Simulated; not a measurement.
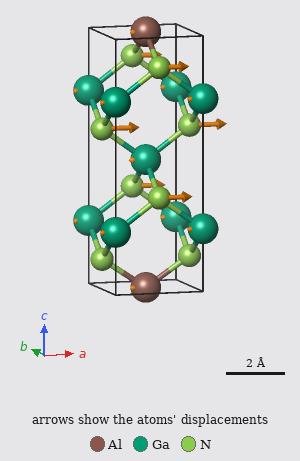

Phonons of crystalline AlGa3N4 (a generated structure), space group P-4m2 (No. 115), at the zone centre. The optical levels lie at 147 (×2), 161 (×2), 223, 242 (×2), 261, 399, 530 (×2), 549, 553 (×2), 574 (×2), 640 (×2), 659, 691, 733 cm⁻¹. One mode is drawn. The orange arrows give the relative displacements of the atoms. Style: ball-and-stick. Shown: the cell of the calculation, slightly off an axis.

These are results of DFT PBE, scalar-relativistic, plane waves, PAW, not measurements. Set-up: plane-wave cutoff 420 eV; k-point mesh 8 × 8 × 4; occupations fixed; no spin polarisation.

Frequencies are those without the non-analytic (LO–TO) term.

To which level does it belong?

The level at 530 cm⁻¹. This is the E mode (doubly degenerate; one member of the set is drawn), optical level 7 of 14, counted from below, infrared- and Raman-active by symmetry. All motion is along a; it stretches the Ga–N bonds (1.96 Å); the kinetic energy is shared as N 85 %, Ga 13 %, Al 2 %. Its infrared intensity is 89 (D/Å)²/amu for the set.

The PBE phonon run behind this needed 11 min on one thread of AMD EPYC 9B45 (Zen 5), with a peak memory of 2 GiB. The command was `dft run input.yaml --threads 1 --pin off --max-ram 2560MiB --backend cpu --events-out ev --progress --plain --runs-dir out`. The host was shared, and the program was a development build.
